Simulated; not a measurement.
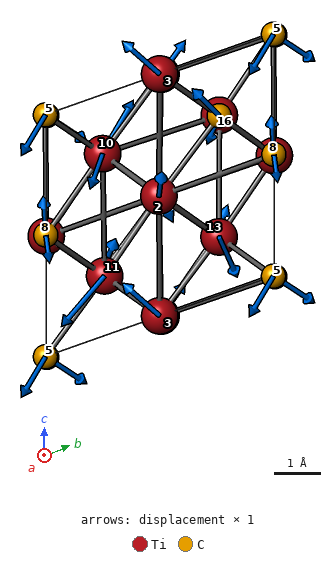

This is a relaxation of a crystal of TiC (a generated structure, set up in P1) (coarse preliminary run). The starting structure is drawn; blue arrows show the displacements (the part carried along by the change of the cell is left out), at their true length.

A ball-and-stick model of the cell of the calculation, reduced to other axes, seen along the a axis. Lengths and directions refer to the drawn axes.

Case: C and Ti exchanged on 4 pairs of sites drawn at random in a supercell of the crystal.

Computed with DFT PBE, scalar-relativistic, plane waves, PAW. Set-up: plane-wave cutoff 420 eV; k-point mesh 3 × 3 × 3; occupations gaussian; smearing width 0.1 eV; no spin polarisation; cell and atoms relaxed; force threshold 0.04 eV/Å; at most 50 steps.

**Describe the change and its energy.**

Over 27 accepted moves (31 points after the start) the energy falls by 33.841 eV per cell of the calculation. Largest force component: 4.6 eV/Å at the start, 0.015 eV/Å at the end. Pressure: 20.87 GPa at the start and 0.02 GPa at the end. The line search rejected the trial steps at points 18, 22 of the run, counted from 0. The SCF was repeated twice at an unchanged geometry on a basis and grid sized afresh for the cell, which shifted the energy by 0.833 eV per cell of the calculation at most. The atom that moves furthest relative to the cell is a Ti atom (1.53 Å along [1 −1 −1]). Largest moves by element: Ti 1.53 Å, C 1.47 Å. Cell: a 6.128 → 5.412 Å (−11.7 %), b 6.128 → 7.896 Å (+28.9 %), c 6.128 → 7.296 Å (+19.1 %), α 60.0° → 55.8°, β 60.0° → 52.3°, γ 60.0° → 47.1°. Volume +7.6 %. Near-neighbour distances that change, for instance: Ti–Ti 5.311 → 2.962 Å, Ti–Ti 2.157 → 4.392 Å, Ti–Ti 2.162 → 4.353 Å, C–Ti 4.321 → 2.266 Å. New near contacts form, among them: C–C (2.12 → 1.48 Å), C–C (2.17 → 1.54 Å), C–C (2.18 → 1.53 Å), C–C (3.12 → 1.49 Å). Near contacts open, among them: C–Ti (2.15 → 3.78 Å), C–Ti (2.18 → 3.27 Å), Ti–Ti (2.16 → 4.35 Å), Ti–Ti (2.16 → 4.39 Å). Bond angles that change, for instance: Ti–C–Ti 89.5° → 139.1°, Ti–C–Ti 91.3° → 136.7°, Ti–C–Ti 179.3° → 135.2°. The space group stays P1 (No. 1). Cost: 5.9 min on 4 threads of Intel(R) Xeon(R) Processor @ 2.50GHz (Skylake/Cascade Lake), on a shared host, peak memory 0.72 GiB.
